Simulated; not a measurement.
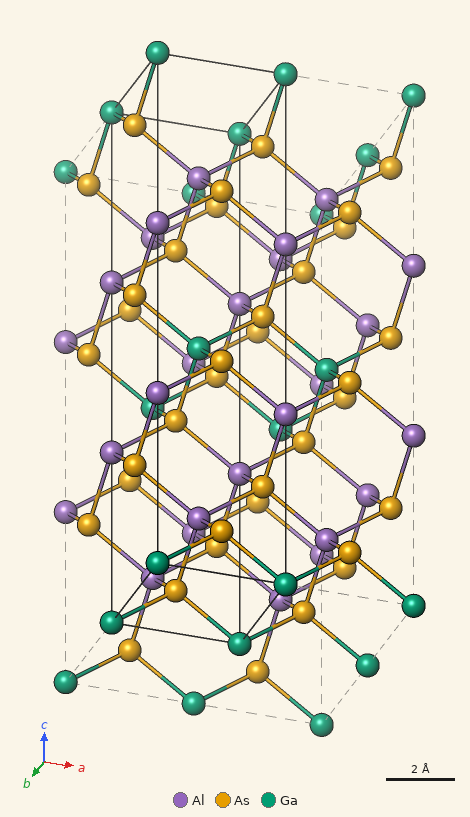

Shown here is a ball-and-stick view of the crystal, taken from a general direction. The picture spans 2×2×1 cells, one conventional unit cell being drawn with solid lines.

Al2GaAs3, space group I-4m2 (No. 119), a = 4.01 Å, b = 4.01 Å, c = 17.01 Å, α = 90.00°, β = 90.00°, γ = 90.00°.

Method used: unnamed code, difference of finished runs, DFT, r2SCAN, plane waves, PAW. It ran with plane waves up to 500 eV.

Is the electronic structure metallic or gapped?

Answer. A semiconductor at this level, with a gap of 1.75 eV.

The initial geometry was a structure type filled with these elements by a generator (whether the compound takes this form wasn't checked). Earlier steps of the study, as a rule a relaxation of our own, may have changed the cell and positions, so they can lie some per cent off the listed ones. The program was used for an electronic-structure calculation on it.
